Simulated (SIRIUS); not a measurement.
## CuO: 7 runs along one coordinate

System: CuO (Pm-3m, 2 atoms in the cell).
Method: Kohn-Sham DFT of a periodic cell, PBE, dojo-sr-pbe-0.4.1-standard, no spin polarisation (SIRIUS 7.10.0).

The 7 runs differ only in the geometry, by an even scaling of the cell at fixed fractional positions. The structure was built on a prototype by a generator; it need not be a known phase.

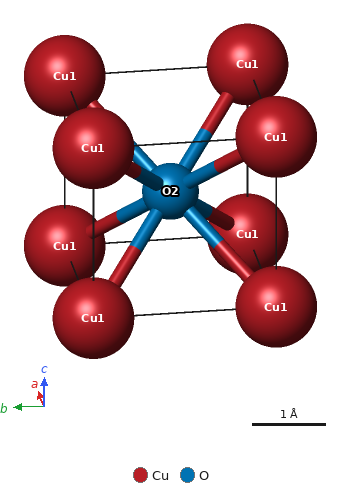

Figure 1. The structure of run 4 (ball-and-stick view of the cell of the calculation, seen at an oblique angle; atoms are numbered from 1 in the order of the input). An atom can appear more than once, as a periodic image.

### Input of run 4
```
{
  "control": {
    "processing_unit": "cpu",
    "verbosity": 2,
    "num_bands_to_print": 20,
    "print_forces": true,
    "print_stress": true
  },
  "parameters": {
    "electronic_structure_method": "pseudopotential",
    "xc_functionals": ["XC_GGA_X_PBE", "XC_GGA_C_PBE"],
    "gk_cutoff": 9.6,
    "pw_cutoff": 19.2,
    "ngridk": [10, 10, 10],
    "shiftk": [0, 0, 0],
    "smearing": "fermi_dirac",
    "smearing_width": 0.0018374661,
    "num_bands": 20,
    "num_mag_dims": 0,
    "num_dft_iter": 100,
    "energy_tol": 1e-08,
    "density_tol": 1e-06
  },
  "iterative_solver": {
    "type": "davidson",
    "min_tolerance": 1e-09,
    "tolerance_scale": [0.1, 0.25]
  },
  "mixer": {
    "type": "anderson",
    "beta": 0.7,
    "max_history": 8
  },
  "settings": {
    "tol_ne": 1e-10,
    "pseudo_grid_cutoff": 6.5
  },
  "unit_cell": {
    "lattice_vectors": [
      [4.823621572146, 0.0, 0.0],
      [0.0, 4.823621572146, 0.0],
      [0.0, 0.0, 4.823621572146]
    ],
    "atom_coordinate_units": "lattice",
    "atom_types": ["Cu", "O"],
    "atom_files": {
      "O": "O.json",
      "Cu": "Cu.json"
    },
    "atoms": {
      "Cu": [
        [0.0, 0.0, 0.0]
      ],
      "O": [
        [0.5, 0.5, 0.5]
      ]
    }
  }
}
```

Command:
```bash
upf_to_json O.upf
upf_to_json Cu.upf
OMP_NUM_THREADS=1 sirius.scf --input=sirius.json --output=out.json --task=0
```

Lattice vectors (Å) and fractional positions of run 4:
```
   2.552551    0.000000    0.000000
   0.000000    2.552551    0.000000
   0.000000    0.000000    2.552551
Cu  0.000000  0.000000  0.000000
O   0.500000  0.500000  0.500000
```

Run 6 differs from it as follows:
```diff
-      [4.823621572146, 0.0, 0.0],
-      [0.0, 4.823621572146, 0.0],
-      [0.0, 0.0, 4.823621572146]
+      [4.887097556199, 0.0, 0.0],
+      [0.0, 4.887097556199, 0.0],
+      [0.0, 0.0, 4.887097556199]
```

### Results, with one run withheld

```tsv
run	volume per atom (Å³)	free energy per atom, from the lowest run given (meV)	pressure (GPa)
1	7.817	133.49	39.33
2	7.983	96.30	32.39
3	8.149	65.93	26.15
4	8.316	41.71	20.56
5	8.482	23.00	15.51
6	8.648	?	?
7	8.815	0.00	6.89
```

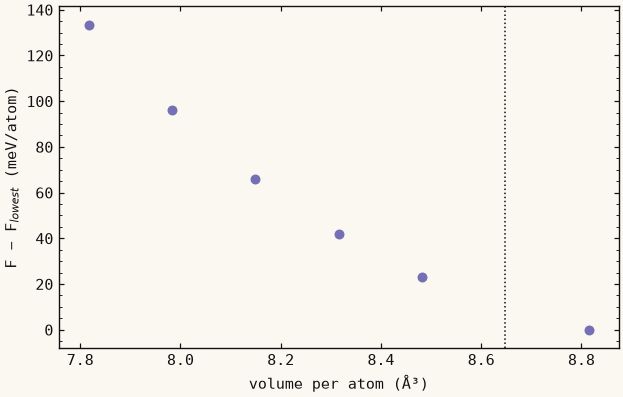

Figure 2. Free energy per atom of the runs given; the dotted line marks run 6.

What should run 6 give?

A cubic polynomial in V^(−2/3) (the Birch–Murnaghan form), fitted to the 6 runs given, misses them by at most 0.05 meV per atom. With x = V^(−2/3) − 0.24493 Å⁻², it reads F = 50.612 + 7162.3 x + 2.2955e+05 x² + 4.3464e+05 x³ (meV per atom). At run 6 it gives 9.32 meV per atom, and the run itself gives 9.26. The slope of the fit gives a pressure −dF/dV of 11.01 GPa there, and the run prints 10.98 GPa. The fit has no minimum inside this range.

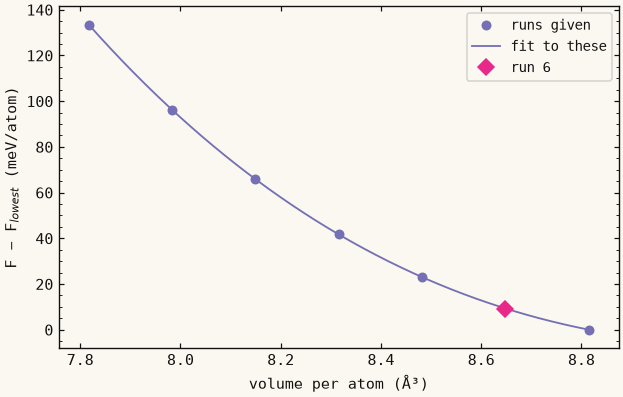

Figure 3. The fit and the withheld run.

### Some lines of the output (run 6)
```
[...]
[find] Efermi                         :       0.55819923
[find] Total energy                   :    -206.06188893 (Ha),    -412.12377785 (Ry)
[find] Free energy (E-TS)             :    -206.06275325 (Ha),    -412.12550650 (Ry)
[find] Efermi                         :       0.55784247
[find] Total energy                   :    -206.06188786 (Ha),    -412.12377573 (Ry)
[find] Free energy (E-TS)             :    -206.06275364 (Ha),    -412.12550728 (Ry)
[find] Efermi                         :       0.55777772
[find] Total energy                   :    -206.06188812 (Ha),    -412.12377623 (Ry)
[find] Free energy (E-TS)             :    -206.06275366 (Ha),    -412.12550732 (Ry)
[find] Efermi                         :       0.55779807
[find] Total energy                   :    -206.06188807 (Ha),    -412.12377614 (Ry)
[find] Efermi                         :       0.55779516
[find] Total energy                   :    -206.06188808 (Ha),    -412.12377615 (Ry)
[find] Efermi                         :       0.55779760
```

Notes: The run has no spin polarisation, so a magnetic state may lie lower.

Run times: 7 timed runs behind this (PBE single point; inputs of 2 atoms) needed 27 to 42 s of wall time each (median 28 s), on one thread of Arm Neoverse V2. The hosts were shared with other jobs, which can slow a run.
